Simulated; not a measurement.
```yaml
crystal:
  lattice:
    - [5.74465, 0.00000, 0.00060]
    - [0.00000, 5.74314, 0.00000]
    - [-0.04205, 0.00000, 10.62130]
  atoms:
    - { symbol: Li, position: [0.50000, 0.00035, 0.50000] }
    - { symbol: Li, position: [0.00000, 0.50033, 0.00000] }
    - { symbol: Ga, position: [0.00062, 0.00058, 0.74991] }
    - { symbol: Ga, position: [0.99938, 0.00058, 0.25009] }
    - { symbol: Cl, position: [0.23666, 0.78420, 0.63414] }
    - { symbol: Cl, position: [0.76437, 0.21769, 0.63376] }
    - { symbol: Cl, position: [0.23563, 0.21769, 0.36624] }
    - { symbol: Cl, position: [0.76334, 0.78420, 0.36586] }
    - { symbol: Cl, position: [0.21721, 0.23589, 0.86684] }
    - { symbol: Cl, position: [0.78396, 0.76350, 0.86487] }
    - { symbol: Cl, position: [0.78279, 0.23589, 0.13316] }
    - { symbol: Cl, position: [0.21604, 0.76350, 0.13513] }
```

Space group P2; a structure generated by program, which may or may not match a known phase; changed on purpose from its base cell (the structure that the rattled cell fell into).

The calculation used an electronic-structure code, DFT PBE, scalar-relativistic, plane waves, PAW.

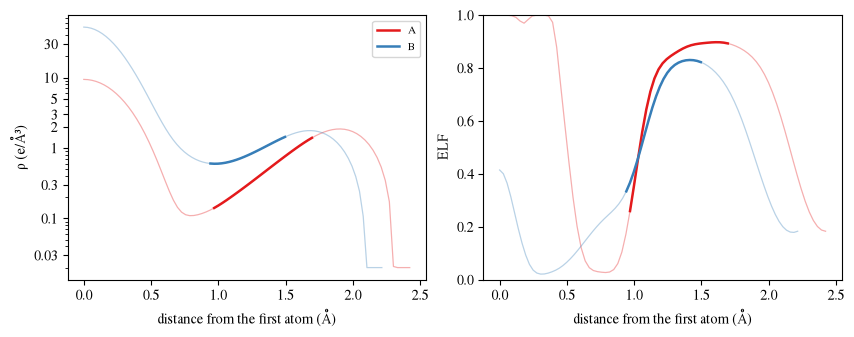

LiGaCl$_{4}$. Valence electron density and ELF along straight lines between neighbouring atoms. Thin, pale parts lie inside the atomic spheres.

In a PAW calculation such maps are meaningful between the atoms, not at the nuclei.

Q: Which curve belongs to which contact (Ga–Cl and Li–Cl)? The first atom named is at distance zero.

A: Curve A: Li–Cl (2.42 Å): ρ is about 0.29 e/Å³ halfway; the ELF peaks at about 0.90 in the valence shell of Cl, 0.8 Å from its nucleus, and falls to about 0 next to Li (a closed-shell, largely ionic contact). Curve B: Ga–Cl (2.21 Å): ρ at the midpoint is about 0.65 e/Å³; the ELF peaks at about 0.85 in the valence shell of Cl, 0.8 Å from its nucleus, and is about 0.60 at the midpoint.

Timing: the PBE cell relaxation behind this (12 atoms in its input) took 1.7 min (wall time) on one thread of Arm Neoverse V1, with a peak memory of 0.62 GiB. Launch command: `dft run input.yaml --threads 1 --pin off --max-ram 2560MiB --backend cpu --events-out ev --progress --plain --runs-dir out`. The host was shared with other jobs. The program was a development build.
